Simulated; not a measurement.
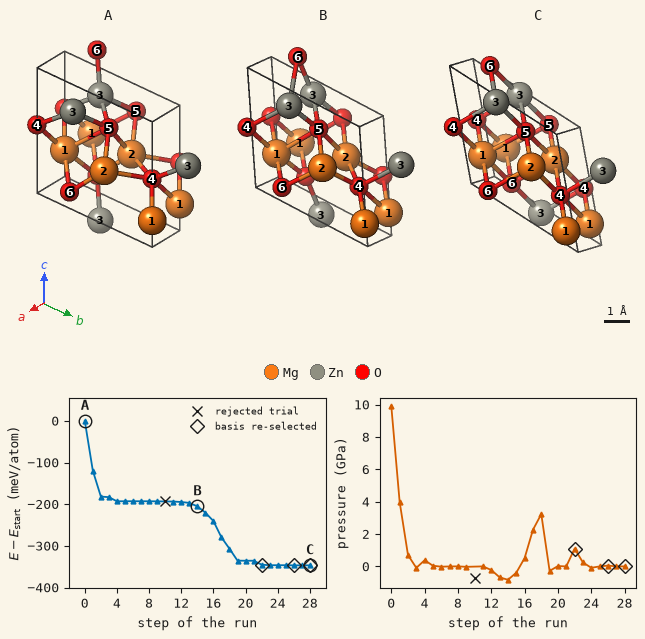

Frames of a relaxation of crystalline Mg2ZnO3 (built on the Ca2ZnGa3-8 type type), marked on the history of the run. The picture is a ball-and-stick view of the cell of the calculation, reduced to other axes, seen slightly off an axis. Lengths and directions refer to the drawn axes.

Case: shaken.

These are results of DFT, PBEsol, plane waves, PAW, not measurements.

The input:
```yaml
crystal:
  lattice:
    - [5.3324348877, -1.4023701508, 1.2116695316]
    - [5.3479986107, 1.4753881425, 1.229784785]
    - [-3.8831345327, 0.0011801318, 3.546761432]
  atoms:
    - { symbol: Mg, position: [0.5499234655, 0.5902661113, 0.7899654708] }
    - { symbol: Mg, position: [0.3516988199, 0.3015810906, 0.1533932944] }
    - { symbol: Zn, position: [0.1671482085, 0.1874668407, 0.5272613872] }
    - { symbol: O, position: [1.0451216743, 0.9379251394, 0.4535884224] }
    - { symbol: O, position: [0.8275141981, 0.730700793, 0.8318284098] }
    - { symbol: O, position: [0.1581036641, 0.1622382335, 0.150896182] }
kpoints:
  mp_grid: { grid: [6, 6, 4] }
hamiltonian:
  xc: pbesol
scf:
  occupations: { method: fermi_dirac, width: 0.05 }
relax:
  f_tol: 0.01
  cell: {}
  max_steps: 120
```

Run as
```bash
dft run input.yaml --threads 2 --pin off --max-ram 2211MiB --backend cpu --events-out ev --progress --plain --runs-dir out
```

Q: Describe the path.

A: Over 24 accepted moves (28 points after the start) the energy falls by 347 meV per atom. Largest force component: 3 eV/Å at the start, 0.00017 eV/Å at the end. Pressure: 9.89 GPa at the start and 0.00 GPa at the end. The line search rejected the trial step at point 10 of the run, counted from 0. At 3 points the geometry stayed and the basis and grid were re-selected for the new cell (energy shift of 9.4 meV per atom at most each time). The largest move relative to the cell is that of Zn3, 0.68 Å roughly along [−3 1 2]. By element the largest moves are Zn 0.68 Å, O 0.55 Å, Mg 0.42 Å. Cell: a 2.878 → 2.997 Å (+4.1 %), b 5.168 → 5.179 Å (+0.2 %), c 5.259 → 5.179 Å (−1.5 %), α 114.4° → 131.8°, β 90.0° → 73.2°, γ 105.3° → 106.8°. Volume −16.6 %. Near-neighbour distances that change, for instance: Zn3–O4 4.001 → 2.114 Å, Mg2–O6 3.889 → 2.115 Å, Mg1–O5 3.528 → 2.115 Å, Zn3–O6 3.459 → 2.139 Å. New near contacts form: Mg1–O5 (3.53 → 2.11 Å), Mg2–O6 (3.89 → 2.11 Å), Zn3–O4 (4.00 → 2.11 Å), Zn3–O6 (3.46 → 2.14 Å). Bond angles that change, for instance: O5–Zn3–O6 119.3° → 180.0°, Mg1–O6–Zn3 129.8° → 179.0°, Mg1–O6–Zn3 132.5° → 90.1°. The space group (tolerance 0.01 Å) goes from P1 (No. 1) to Immm (No. 71). Energy changes below include the shifts from bases selected anew. From step 0 to 14: Zn3 moves most (0.46 Å), volume −4.8 %, energy −205 meV per atom. From step 14 to 28: O6 moves most (0.32 Å), volume −12.4 %, energy −142 meV per atom.

```json
{"step": "0", "E − E(0), meV/atom": "0.00", "largest force component, eV/Å": "2.9530", "pressure, GPa": "9.89", "volume, Å³/atom": "11.357", "note": ""}
{"step": "1", "E − E(0), meV/atom": "-119.62", "largest force component, eV/Å": "1.6194", "pressure, GPa": "3.99", "volume, Å³/atom": "11.569", "note": ""}
{"step": "2", "E − E(0), meV/atom": "-181.72", "largest force component, eV/Å": "0.5555", "pressure, GPa": "0.71", "volume, Å³/atom": "11.605", "note": ""}
{"step": "3", "E − E(0), meV/atom": "-183.12", "largest force component, eV/Å": "0.5339", "pressure, GPa": "-0.09", "volume, Å³/atom": "11.502", "note": ""}
{"step": "4", "E − E(0), meV/atom": "-193.05", "largest force component, eV/Å": "0.0448", "pressure, GPa": "0.39", "volume, Å³/atom": "11.549", "note": ""}
{"step": "5", "E − E(0), meV/atom": "-192.91", "largest force component, eV/Å": "0.0308", "pressure, GPa": "0.04", "volume, Å³/atom": "11.619", "note": ""}
{"step": "6", "E − E(0), meV/atom": "-192.90", "largest force component, eV/Å": "0.0116", "pressure, GPa": "-0.01", "volume, Å³/atom": "11.629", "note": ""}
{"step": "7", "E − E(0), meV/atom": "-192.94", "largest force component, eV/Å": "0.0015", "pressure, GPa": "0.00", "volume, Å³/atom": "11.623", "note": ""}
{"step": "8", "E − E(0), meV/atom": "-193.00", "largest force component, eV/Å": "0.0147", "pressure, GPa": "0.01", "volume, Å³/atom": "11.612", "note": ""}
{"step": "9", "E − E(0), meV/atom": "-193.16", "largest force component, eV/Å": "0.0533", "pressure, GPa": "-0.02", "volume, Å³/atom": "11.578", "note": ""}
{"step": "10", "E − E(0), meV/atom": "-193.17", "largest force component, eV/Å": "0.4799", "pressure, GPa": "-0.74", "volume, Å³/atom": "11.371", "note": "rejected"}
{"step": "11", "E − E(0), meV/atom": "-193.63", "largest force component, eV/Å": "0.0735", "pressure, GPa": "0.00", "volume, Å³/atom": "11.501", "note": ""}
{"step": "12", "E − E(0), meV/atom": "-194.74", "largest force component, eV/Å": "0.2090", "pressure, GPa": "-0.22", "volume, Å³/atom": "11.376", "note": ""}
{"step": "13", "E − E(0), meV/atom": "-196.85", "largest force component, eV/Å": "0.5287", "pressure, GPa": "-0.67", "volume, Å³/atom": "11.168", "note": ""}
{"step": "14", "E − E(0), meV/atom": "-205.15", "largest force component, eV/Å": "0.8166", "pressure, GPa": "-0.83", "volume, Å³/atom": "10.809", "note": ""}
{"step": "15", "E − E(0), meV/atom": "-220.29", "largest force component, eV/Å": "0.9943", "pressure, GPa": "-0.39", "volume, Å³/atom": "10.402", "note": ""}
{"step": "16", "E − E(0), meV/atom": "-240.38", "largest force component, eV/Å": "1.2213", "pressure, GPa": "0.52", "volume, Å³/atom": "9.949", "note": ""}
{"step": "17", "E − E(0), meV/atom": "-279.67", "largest force component, eV/Å": "1.1148", "pressure, GPa": "2.26", "volume, Å³/atom": "9.538", "note": ""}
{"step": "18", "E − E(0), meV/atom": "-306.92", "largest force component, eV/Å": "1.0510", "pressure, GPa": "3.23", "volume, Å³/atom": "9.351", "note": ""}
{"step": "19", "E − E(0), meV/atom": "-335.52", "largest force component, eV/Å": "0.0492", "pressure, GPa": "-0.28", "volume, Å³/atom": "9.429", "note": ""}
{"step": "20", "E − E(0), meV/atom": "-335.70", "largest force component, eV/Å": "0.0091", "pressure, GPa": "0.03", "volume, Å³/atom": "9.416", "note": ""}
{"step": "21", "E − E(0), meV/atom": "-335.70", "largest force component, eV/Å": "0.0012", "pressure, GPa": "0.00", "volume, Å³/atom": "9.416", "note": ""}
{"step": "22", "E − E(0), meV/atom": "-345.15", "largest force component, eV/Å": "0.0083", "pressure, GPa": "1.10", "volume, Å³/atom": "9.416", "note": "same geometry, new basis"}
{"step": "23", "E − E(0), meV/atom": "-346.50", "largest force component, eV/Å": "0.0093", "pressure, GPa": "0.25", "volume, Å³/atom": "9.454", "note": ""}
{"step": "24", "E − E(0), meV/atom": "-346.45", "largest force component, eV/Å": "0.0021", "pressure, GPa": "-0.08", "volume, Å³/atom": "9.472", "note": ""}
{"step": "25", "E − E(0), meV/atom": "-346.47", "largest force component, eV/Å": "0.0009", "pressure, GPa": "0.00", "volume, Å³/atom": "9.467", "note": ""}
{"step": "26", "E − E(0), meV/atom": "-346.79", "largest force component, eV/Å": "0.0017", "pressure, GPa": "0.05", "volume, Å³/atom": "9.467", "note": "same geometry, new basis"}
{"step": "27", "E − E(0), meV/atom": "-346.78", "largest force component, eV/Å": "0.0002", "pressure, GPa": "0.00", "volume, Å³/atom": "9.470", "note": ""}
{"step": "28", "E − E(0), meV/atom": "-346.80", "largest force component, eV/Å": "0.0002", "pressure, GPa": "0.00", "volume, Å³/atom": "9.470", "note": "same geometry, new basis"}
```

Timing: the PBEsol relaxation behind this (6 atoms in its input) took 3.4 min of wall time on 2 threads of Arm Neoverse V1, with a peak memory of 0.47 GiB. The host was shared with other jobs. The program was a development build.
